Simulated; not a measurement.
NiF₂

Input

```
crystal:
  lattice:
    - [4.597861, 0.0, 0.0]
    - [0.0, 4.597861, 0.0]
    - [0.0, 0.0, 3.063188]
  atoms:
    - { symbol: Ni, position: [0.0, 0.0, 0.0], spin: -1.75 }
    - { symbol: Ni, position: [0.5, 0.5, 0.5], spin: 1.75 }
    - { symbol: F, position: [0.303, 0.303, 0.0] }
    - { symbol: F, position: [0.197, 0.803, 0.5] }
    - { symbol: F, position: [0.697, 0.697, 0.0] }
    - { symbol: F, position: [0.803, 0.197, 0.5] }
kpoints:
  mp_grid: { grid: [2, 2, 4], shift: [0, 0, 0] }
magnetization:
  spin_polarized: true
scf:
  occupations: { method: gaussian, width: 0.075 }
  lower_state_search: full
hamiltonian:
  pseudopotentials: { kind: paw }
  xc: pbe0
basis:
  ecutwfc: 420
  fft_grid_basis: typed
output:
  forces: true
  stress: true
  eigenvalues: true
  bader: true
  populations: true
  elf: true
  write_potential: true
  volumetric_format: npy
  dos:
    e_range: [-12, 8]
    de: 0.05
    projected: { site_lists: { F: [F], Ni: [Ni] } }
    method: { smearing: { sigma: 0.1, scheme: gaussian } }
```

Below, planes, directions and counts refer to the conventional cell (a = 4.60 Å, b = 4.60 Å, c = 3.06 Å, α = 90.00°, β = 90.00°, γ = 90.00°).

Space group P4₂/mnm; built by placing these elements on a known structure type; computed pressure about 5 GPa in this cell; site moments Ni: +1.7 μB and −1.7 μB in one cell of 6 atoms (antiferromagnetic in this solution, which needn't be the ground state, with nearest magnetic neighbours parallel and the sign changing further off); spin-polarised.

These are results of an electronic-structure code, DFT, PAW plane waves, PBE0, not measurements.

Q: What will maps of the electron localisation function show?

A: Ni–F (2.00 Å): the ELF peaks at about 0.80 in the valence shell of F, 0.6 Å from its nucleus, and is about 0.10 at the midpoint; no localised pair shows between them.

Q: Metal or insulator at this level of theory?

A: It is gapped, with a Kohn–Sham gap of 6.8 eV on the k-point mesh (the band edges may lie off the mesh, which would make the gap smaller).

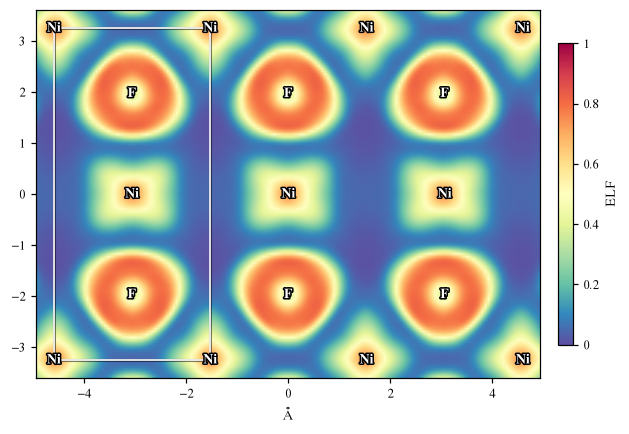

Computed electron localisation function on the (110) plane of the conventional cell. 

Core electrons are frozen (PAW), and the valence fields are smoothed inside the atomic spheres.

The run behind this (6 atoms in its input) took 18 min on 2 threads (processor not recorded). The program was a development build.
